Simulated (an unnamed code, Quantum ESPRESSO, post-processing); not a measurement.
# Thickness dependence of honeycomb ZnS, part 3 of 7

What does each added layer of honeycomb ZnS bring in screening, and what does it do to the gap?

Quantum ESPRESSO 7.5; plane-wave DFT, LDA, GBRV ultrasoft pseudopotentials; geometry by the unnamed code with PAW datasets.

So far. Step 3 (SCF with pw.x, 1 layer: no field): The run needed 12 iterations to bring the estimated error under 1e-09 Ry. Step 6 (Potential by pp.x, 1 layer): The slope in the vacuum is 0.100 eV/Å for an applied 0.10 V/Å, as it should be.

## 7. Band structure, 1 layer: no field

A bands run reads the converged density and follows the path given under K_POINTS.

n1.f0.bands.in

```
&control
  prefix = 'n1.f0.bands'
  outdir = './out'
  pseudo_dir = './pseudo'
  calculation = 'bands'
  tefield = .true.
  dipfield = .true.
/
&system
  ibrav = 0
  nat = 2
  ntyp = 2
  ecutwfc = 40
  ecutrho = 200
  occupations = 'smearing'
  smearing = 'fd'
  degauss = 0.004
  edir = 3
  emaxpos = 0.97
  eopreg = 0.04
  eamp = 0.0
  nbnd = 17
/
&electrons
  conv_thr = 1e-07
  mixing_beta = 0.4
  electron_maxstep = 120
  mixing_mode = 'local-TF'
/
ATOMIC_SPECIES
  S   32.0600  s_lda_v1.4.uspp.F.UPF
  Zn  65.3800  zn_lda_v1.uspp.F.UPF
CELL_PARAMETERS angstrom
  3.88820623533559 0.00000000000000 -0.00000000000000
  -1.94410311766780 3.36728537495368 0.00000000000000
  -0.00000000000000 0.00000000000000 17.00000000000000
ATOMIC_POSITIONS crystal
  S   0.666666666667 0.333333333333 0.499999844043
  Zn  0.333333333333 0.666666666667 0.500000155957
K_POINTS crystal_b
4
  0.0000000000 0.0000000000 0.0000000000 12
  0.5000000000 0.0000000000 0.0000000000 12
  0.3333333333 0.3333333333 0.0000000000 12
  0.0000000000 0.0000000000 0.0000000000 1
```

On the command line:

```bash
$ cp -r out/n1.f0.save out/n1.f0.bands.save
$ cp out/n1.f0.xml out/n1.f0.bands.xml
$ OMP_NUM_THREADS=1 mpirun -n 2 pw.x -nk 2 -in n1.f0.bands.in > n1.f0.bands.out
```

What it wrote:

```text
[banner, memory and clock lines left out]
Program PWSCF v.7.5 starts

          URL

     Presently no symmetry can be used with electric field

     Atomic positions and unit cell read from directory:
     ./out/n1.f0.bands.save/

     G-vector sticks info

     bravais-lattice index     =            0
     lattice parameter (alat)  =       7.3476  a.u.
     unit-cell volume          =    1502.0166 (a.u.)^3
     number of atoms/cell      =            2
     number of atomic types    =            2
     number of electrons       =        26.00
     number of Kohn-Sham states=           17
     kinetic-energy cutoff     =      40.0000  Ry
     charge density cutoff     =     200.0000  Ry
     Exchange-correlation= SLA  PZ   NOGX NOGC
                           (   1   1   0   0   0   0   0)

     celldm(1)=   7.347645  celldm(2)=   0.000000  celldm(3)=   0.000000
     celldm(4)=   0.000000  celldm(5)=   0.000000  celldm(6)=   0.000000

     crystal axes: (cart. coord. in units of alat)
               a(1) = (   1.000000   0.000000  -0.000000 )
               a(2) = (  -0.500000   0.866025   0.000000 )
               a(3) = (  -0.000000   0.000000   4.372196 )

     reciprocal axes: (cart. coord. in units 2 pi/alat)
               b(1) = (  1.000000  0.577350  0.000000 )
               b(2) = ( -0.000000  1.154701 -0.000000 )
               b(3) = (  0.000000  0.000000  0.228718 )

     PseudoPot. # 1 for S  read from file:
     ./pseudo/s_lda_v1.4.uspp.F.UPF
     Pseudo is Ultrasoft + core correction, Zval =  6.0
     Generated by new atomic code, or converted to UPF format
     Using radial grid of  907 points,  6 beta functions with:
                l(1) =   0
                l(2) =   0
                l(3) =   1
                l(4) =   1
                l(5) =   2
                l(6) =   2
     Q(r) pseudized with  8 coefficients,  rinner =    1.300   1.300   1.300
                                                       1.300   1.300

     PseudoPot. # 2 for Zn read from file:
     ./pseudo/zn_lda_v1.uspp.F.UPF
     Pseudo is Ultrasoft, Zval = 20.0
     Generated by new atomic code, or converted to UPF format
     Using radial grid of  943 points,  6 beta functions with:
                l(1) =   0
                l(2) =   0
                l(3) =   1
                l(4) =   1
                l(5) =   2
                l(6) =   2
     Q(r) pseudized with  8 coefficients,  rinner =    1.100   1.100   1.100
                                                       1.100   1.100

     atomic species   valence    mass     pseudopotential
     S                 6.00    32.06000     S ( 1.00)
     Zn               20.00    65.38000     Zn( 1.00)

     No symmetry found

   Cartesian axes

     site n.     atom                  positions (alat units)
         1        S      tau(   1) = (   0.5000000   0.2886751   2.1860974  )
         2        Zn     tau(   2) = (  -0.0000000   0.5773503   2.1860987  )

     number of k points=    37  Fermi-Dirac smearing, width (Ry)=  0.0040
                       cart. coord. in units 2pi/alat
        k(    1) = (   0.0000000   0.0000000   0.0000000), wk =   0.0540541
        k(    2) = (   0.0416667   0.0240563   0.0000000), wk =   0.0540541
        k(    3) = (   0.0833333   0.0481125   0.0000000), wk =   0.0540541
        k(    4) = (   0.1250000   0.0721688   0.0000000), wk =   0.0540541
        k(    5) = (   0.1666667   0.0962250   0.0000000), wk =   0.0540541
        k(    6) = (   0.2083333   0.1202813   0.0000000), wk =   0.0540541
        k(    7) = (   0.2500000   0.1443376   0.0000000), wk =   0.0540541
        k(    8) = (   0.2916667   0.1683938   0.0000000), wk =   0.0540541
        k(    9) = (   0.3333333   0.1924501   0.0000000), wk =   0.0540541
        k(   10) = (   0.3750000   0.2165064   0.0000000), wk =   0.0540541
        k(   11) = (   0.4166667   0.2405626   0.0000000), wk =   0.0540541
        k(   12) = (   0.4583333   0.2646189   0.0000000), wk =   0.0540541
        k(   13) = (   0.5000000   0.2886751   0.0000000), wk =   0.0540541
        k(   14) = (   0.4861111   0.3127314   0.0000000), wk =   0.0540541
        k(   15) = (   0.4722222   0.3367877   0.0000000), wk =   0.0540541
        k(   16) = (   0.4583333   0.3608439   0.0000000), wk =   0.0540541
        k(   17) = (   0.4444444   0.3849002   0.0000000), wk =   0.0540541
        k(   18) = (   0.4305556   0.4089564   0.0000000), wk =   0.0540541
        k(   19) = (   0.4166667   0.4330127   0.0000000), wk =   0.0540541
        k(   20) = (   0.4027778   0.4570690   0.0000000), wk =   0.0540541
        k(   21) = (   0.3888889   0.4811252   0.0000000), wk =   0.0540541
        k(   22) = (   0.3750000   0.5051815   0.0000000), wk =   0.0540541
        k(   23) = (   0.3611111   0.5292377   0.0000000), wk =   0.0540541
        k(   24) = (   0.3472222   0.5532940   0.0000000), wk =   0.0540541
        k(   25) = (   0.3333333   0.5773503   0.0000000), wk =   0.0540541
        k(   26) = (   0.3055556   0.5292377   0.0000000), wk =   0.0540541
        k(   27) = (   0.2777778   0.4811252   0.0000000), wk =   0.0540541
        k(   28) = (   0.2500000   0.4330127   0.0000000), wk =   0.0540541
        k(   29) = (   0.2222222   0.3849002   0.0000000), wk =   0.0540541
        k(   30) = (   0.1944444   0.3367877   0.0000000), wk =   0.0540541
        k(   31) = (   0.1666667   0.2886751   0.0000000), wk =   0.0540541
        k(   32) = (   0.1388889   0.2405626   0.0000000), wk =   0.0540541
        k(   33) = (   0.1111111   0.1924501   0.0000000), wk =   0.0540541
        k(   34) = (   0.0833333   0.1443376   0.0000000), wk =   0.0540541
        k(   35) = (   0.0555556   0.0962250   0.0000000), wk =   0.0540541
        k(   36) = (   0.0277778   0.0481125   0.0000000), wk =   0.0540541
        k(   37) = (   0.0000000   0.0000000   0.0000000), wk =   0.0540541

     Dense  grid:    71929 G-vectors     FFT dimensions: (  36,  36, 150)

     Smooth grid:    51411 G-vectors     FFT dimensions: (  30,  30, 135)

     The potential is recalculated from file :
     ./out/n1.f0.bands.save/charge-density

     negative rho (up, down):  5.773E-04 0.000E+00

     Adding external electric field

     Computed dipole along edir(3) :
        Dipole                0.0000 Ry au,          0.0000 Debye
        Dipole field          0.0000 Ry au,

        Potential amp.       -0.0000 Ry
        Total length         30.8403 bohr

     Starting wfcs are   17 randomized atomic wfcs

     Band Structure Calculation
     Davidson diagonalization with overlap

     ethr =  3.85E-10,  avg # of iterations = 56.9

     End of band structure calculation

[...]
-9.9093  -9.7903  -5.7146  -4.3307  -4.2150  -1.6880   1.5007   1.6615
     2.2900

          k = 0.0833 0.0481 0.0000 (  6461 PWs)   bands (ev):

  -128.1155 -82.7901 -82.7259 -82.7259 -16.1798 -10.5336 -10.5136  -9.9198
    -9.9102  -9.7884  -5.6613  -4.6952  -4.3061  -1.3631   1.5740   1.6813
     2.3514

          k = 0.1250 0.0722 0.0000 (  6447 PWs)   bands (ev):

  -128.1155 -82.7901 -82.7259 -82.7259 -16.1293 -10.5322 -10.4897  -9.9323
    -9.9116  -9.7856  -5.5746  -5.1623  -4.4454  -0.9770   1.6826   1.6995
     2.4087

          k = 0.1667 0.0962 0.0000 (  6439 PWs)   bands (ev):

  -128.1155 -82.7901 -82.7259 -82.7259 -16.0619 -10.5277 -10.4577  -9.9482
    -9.9135  -9.7820  -5.6664  -5.4579  -4.6182  -0.6171   1.6913   1.7964
     2.4550

          k = 0.2083 0.1203 0.0000 (  6417 PWs)   bands (ev):

  -128.1155 -82.7901 -82.7259 -82.7259 -15.9810 -10.5174 -10.4194  -9.9662
    -9.9156  -9.7781  -6.1743  -5.3161  -4.8090  -0.3408   1.6247   1.8996
     2.6080

          k = 0.2500 0.1443 0.0000 (  6417 PWs)   bands (ev):

  -128.1155 -82.7901 -82.7259 -82.7259 -15.8911 -10.4989 -10.3768  -9.9849
    -9.9179  -9.7743  -6.6663  -5.1553  -5.0036  -0.1763   1.4811   2.0371
     2.8655

          k = 0.2917 0.1684 0.0000 (  6429 PWs)   bands (ev):

  -128.1155 -82.7901 -82.7259 -82.7259 -15.7977 -10.4699 -10.3325 -10.0030
    -9.9202  -9.7710  -7.1278  -5.1898  -4.9839  -0.1131   1.2733   2.2489
     3.1827

          k = 0.3333 0.1925 0.0000 (  6413 PWs)   bands (ev):

  -128.1155 -82.7901 -82.7260 -82.7259 -15.7073 -10.4293 -10.2897 -10.0193
    -9.9223  -9.7686  -7.5452  -5.3572  -4.8123  -0.1150   1.0351   2.5345
     3.5409

          k = 0.3750 0.2165 0.0000 (  6413 PWs)   bands (ev):

  -128.1155 -82.7901 -82.7260 -82.7259 -15.6267 -10.3786 -10.2514 -10.0330
    -9.9241  -9.7677  -7.9038  -5.4971  -4.6535  -0.1458   0.8031   2.8792
     3.9361

          k = 0.4167 0.2406 0.0000 (  6406 PWs)   bands (ev):

  -128.1155 -82.7901 -82.7260 -82.7259 -15.5629 -10.3244 -10.2212 -10.0432
    -9.9256  -9.7684  -8.1856  -5.6025  -4.5229  -0.1808   0.6098   3.2689
     4.3012

          k = 0.4583 0.2646 0.0000 (  6424 PWs)   bands (ev):

  -128.1155 -82.7901 -82.7260 -82.7259 -15.5219 -10.2800 -10.2017 -10.0496
    -9.9264  -9.7702  -8.3692  -5.6679  -4.4361  -0.2062   0.4816   3.6881
     4.5375

          k = 0.5000 0.2887 0.0000 (  6428 PWs)   bands (ev):

  -128.1155 -82.7901 -82.7260 -82.7259 -15.5077 -10.2623 -10.1950 -10.0517
    -9.9267  -9.7711  -8.4336  -5.6901  -4.4055  -0.2154   0.4366   4.0396
     4.2329

          k = 0.4861 0.3127 0.0000 (  6418 PWs)   bands (ev):

  -128.1155 -82.7901 -82.7260 -82.7259 -15.5064 -10.2663 -10.1904 -10.0515
    -9.9272  -9.7684  -8.4311  -5.7183  -4.4028  -0.1745   0.4395   4.0402
     4.2403

          k = 0.4722 0.3368 0.0000 (  6408 PWs)   bands (ev):

  -128.1154 -82.7901 -82.7260 -82.7259 -15.5023 -10.2753 -10.1796 -10.0510
    -9.9285  -9.7604  -8.4236  -5.7996  -4.3947  -0.0551   0.4482   4.0417
     4.2624

          k = 0.4583 0.3608 0.0000 (  6398 PWs)   bands (ev):

  -128.1154 -82.7901 -82.7260 -82.7259 -15.4957 -10.2853 -10.1671 -10.0502
    -9.9306  -9.7470  -8.4110  -5.9257  -4.3816   0.1335   0.4620   4.0434
     4.2994

          k = 0.4444 0.3849 0.0000 (  6408 PWs)   bands (ev):

  -128.1154 -82.7901 -82.7260 -82.7259 -15.4870 -10.2939 -10.1554 -10.0492
    -9.9334  -9.7288  -8.3933  -6.0854  -4.3641   0.3786   0.4801   4.0442
     4.3510

          k = 0.4306 0.4090 0.0000 (  6398 PWs)   bands (ev):

  -128.1154 -82.7901 -82.7260 -82.7259 -15.4765 -10.2999 -10.1459 -10.0480
    -9.9367  -9.7065  -8.3706  -6.2664  -4.3430   0.5012   0.6653   4.0437
     4.2492

          k = 0.4167 0.4330 0.0000 (  6396 PWs)   bands (ev):

  -128.1154 -82.7901 -82.7260 -82.7259 -15.4648 -10.3030 -10.1392 -10.0467
    -9.9402  -9.6811  -8.3434  -6.4571  -4.3193   0.5236   0.9776   4.0429
     4.0625

          k = 0.4028 0.4571 0.0000 (  6382 PWs)   bands (ev):

  -128.1154 -82.7901 -82.7260 -82.7259 -15.4527 -10.3031 -10.1354 -10.0454
    -9.9438  -9.6543  -8.3126  -6.6465  -4.2944   0.5454   1.2973   3.8794
     4.0465

          k = 0.3889 0.4811 0.0000 (  6380 PWs)   bands (ev):

  -128.1154 -82.7901 -82.7260 -82.7259 -15.4408 -10.3004 -10.1341 -10.0443
    -9.9472  -9.6277  -8.2801  -6.8240  -4.2698   0.5646   1.6027   3.7142
     4.0638

          k = 0.3750 0.5052 0.0000 (  6388 PWs)   bands (ev):

  -128.1154 -82.7901 -82.7260 -82.7259 -15.4300 -10.2958 -10.1349 -10.0434
    -9.9501  -9.6035  -8.2492  -6.9786  -4.2471   0.5793   1.8679   3.5773
     4.1091

          k = 0.3611 0.5292 0.0000 (  6388 PWs)   bands (ev):

  -128.1154 -82.7901 -82.7260 -82.7259 -15.4212 -10.2903 -10.1368 -10.0428
    -9.9523  -9.5837  -8.2242  -7.0991  -4.2285   0.5886   2.0664   3.4759
     4.1935

          k = 0.3472 0.5533 0.0000 (  6378 PWs)   bands (ev):

  -128.1154 -82.7901 -82.7260 -82.7259 -15.4153 -10.2856 -10.1387 -10.0425
    -9.9537  -9.5705  -8.2094  -7.1752  -4.2158   0.5927   2.1818   3.4142
     4.3052

          k = 0.3333 0.5774 0.0000 (  6372 PWs)   bands (ev):

  -128.1154 -82.7901 -82.7260 -82.7259 -15.4132 -10.2836 -10.1395 -10.0425
    -9.9541  -9.5657  -8.2055  -7.2007  -4.2111   0.5934   2.2169   3.3938
     4.3717

          k = 0.3056 0.5292 0.0000 (  6384 PWs)   bands (ev):

  -128.1154 -82.7901 -82.7260 -82.7259 -15.4233 -10.2939 -10.1364 -10.0423
    -9.9525  -9.5857  -8.2020  -7.1114  -4.2331   0.5988   2.1161   3.4702
     4.0790

          k = 0.2778 0.4811 0.0000 (  6389 PWs)   bands (ev):

  -128.1154 -82.7901 -82.7260 -82.7259 -15.4564 -10.3239 -10.1351 -10.0408
    -9.9482  -9.6374  -8.1400  -6.8901  -4.3050   0.6380   1.8931   3.5849
     3.6741

          k = 0.2500 0.4330 0.0000 (  6425 PWs)   bands (ev):

  -128.1155 -82.7901 -82.7260 -82.7259 -15.5144 -10.3661 -10.1524 -10.0363
    -9.9424  -9.6944  -7.9802  -6.5917  -4.4283   0.7364   1.6129   3.1147
     3.9332

          k = 0.2222 0.3849 0.0000 (  6417 PWs)   bands (ev):

  -128.1155 -82.7901 -82.7260 -82.7259 -15.5953 -10.4121 -10.1950 -10.0277
    -9.9361  -9.7345  -7.7217  -6.2480  -4.5943   0.8992   1.2944   2.7213
     3.5806

          k = 0.1944 0.3368 0.0000 (  6433 PWs)   bands (ev):

  -128.1155 -82.7901 -82.7259 -82.7259 -15.6937 -10.4545 -10.2542 -10.0148
    -9.9300  -9.7559  -7.3750  -5.8808  -4.7881   0.9403   1.1114   2.4262
     3.1404

          k = 0.1667 0.2887 0.0000 (  6429 PWs)   bands (ev):

  -128.1155 -82.7901 -82.7259 -82.7259 -15.8020 -10.4882 -10.3179  -9.9981
    -9.9244  -9.7670  -6.9522  -5.5089  -4.9926   0.5532   1.3404   2.2278
     2.7671

          k = 0.1389 0.2406 0.0000 (  6433 PWs)   bands (ev):

  -128.1155 -82.7901 -82.7259 -82.7259 -15.9112 -10.5116 -10.3783  -9.9787
    -9.9196  -9.7740  -6.4662  -5.1918  -5.1516   0.1376   1.5399   2.0903
     2.4933

          k = 0.1111 0.1925 0.0000 (  6433 PWs)   bands (ev):

  -128.1155 -82.7901 -82.7259 -82.7259 -16.0130 -10.5252 -10.4313  -9.9583
    -9.9157  -9.7793  -5.9326  -5.3725  -4.8280  -0.3043   1.6638   1.9358
     2.3836

          k = 0.0833 0.1443 0.0000 (  6447 PWs)   bands (ev):

  -128.1155 -82.7901 -82.7259 -82.7259 -16.0999 -10.5316 -10.4747  -9.9391
    -9.9128  -9.7840  -5.5239  -5.3735  -4.5565  -0.7704   1.7017   1.7573
     2.4127

          k = 0.0556 0.0962 0.0000 (  6453 PWs)   bands (ev):

  -128.1155 -82.7901 -82.7259 -82.7259 -16.1661 -10.5336 -10.5069  -9.9232
    -9.9107  -9.7876  -5.6379  -4.8273  -4.3523  -1.2414   1.6068   1.6880
     2.3786

          k = 0.0278 0.0481 0.0000 (  6449 PWs)   bands (ev):

  -128.1155 -82.7901 -82.7259 -82.7259 -16.2075 -10.5336 -10.5267  -9.9127
    -9.9094  -9.7901  -5.7086  -4.3757  -4.2259  -1.6465   1.5091   1.6640
     2.2974

          k = 0.0000 0.0000 0.0000 (  6467 PWs)   bands (ev):

  -128.1155 -82.7901 -82.7259 -82.7259 -16.2216 -10.5334 -10.5334  -9.9090
    -9.9090  -9.7909  -5.7326  -4.1832  -4.1832  -1.8236   1.4752   1.6536
     2.2674

     XML data file, pseudopotentials, collected wavefunctions

```

Read from the output:

* dipole along the normal: 0 e·Å
* valence top, on the run's zero: -4.183 eV
* conduction bottom, on the run's zero: -1.824 eV
* gap by band count: 2.360 eV

Band numbers count within the set of bands kept for display. The electronic bands at the labelled points (eV, zero at the highest filled level of the SCF mesh; v1 is the highest filled band, c1 the lowest empty one):

```tsv
point	v4	v3	v2	v1	c1	c2	c3	c4
Γ	-5.61	-1.55	0.00	0.00	2.36	5.66	5.84	6.45
M	-5.59	-4.25	-1.51	-0.22	3.97	4.62	8.22	8.42
K	-5.38	-4.02	-3.02	-0.03	4.78	6.40	7.58	8.55
Γ	-5.61	-1.55	0.00	0.00	2.36	5.66	5.84	6.45
```

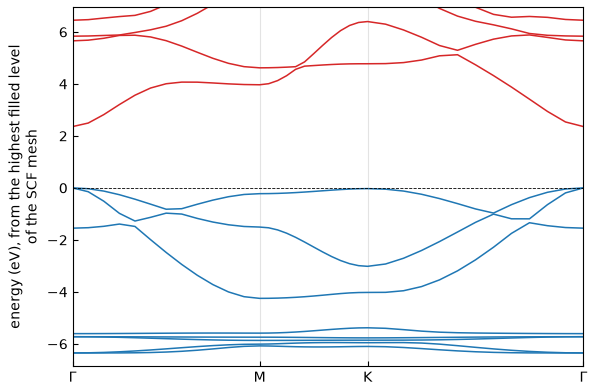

Electronic bands along the path; lines of filled and empty bands in two colours.

Along this path the valence top lies at Γ and the conduction bottom at Γ. The valence levels at Γ and K lie only 0.03 eV apart, so strain, functional or spin-orbit coupling can change their order.

## 8. Polarisability from the dipole between 0 and 0.1 V/A, 1 layer

Numbers from this step:

```
change of slope in the vacuum : 0.10000 eV/Å
polarisability a cell         : 2.671 Å³
sheet polarisability 4πα/A    : 2.564 Å
```

Table of change of the potential energy, second field less first by z:

```tsv
z (Å)	change of the potential energy, second field less first (eV)
0	-0.360
1	-0.621
2	-0.521
3	-0.421
4	-0.321
5	-0.221
6	-0.124
7	-0.0397
8	-0.00415
9	0.00416
10	0.0403
11	0.125
12	0.223
13	0.322
14	0.422
15	0.522
16	0.622
```

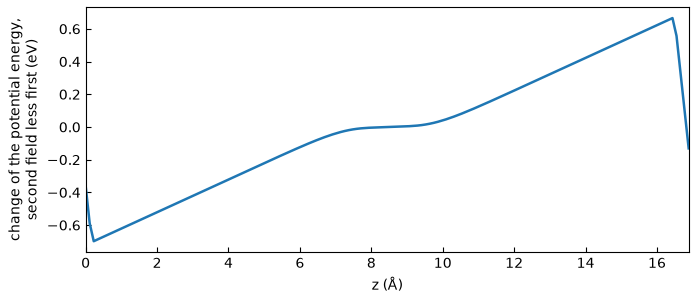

Change of the potential energy, second field less first against z.

[end of part 3 of 7]

[Logs are printed without paths, hosts, clocks, repeated set-up lines and the standing remarks that a program may print on its own settings, such as how far it seeks lower states.]

[Hosts, paths, dates, database ids (printed as entryN), source tags and the programs' standing remarks are cut or masked in the printed files.]

[Maps of the electrostatic potential energy from the unnamed code leave out the sawtooth potential of an applied field or a dipole correction, so their vacuum need not be flat; planar profiles and work functions include it.]
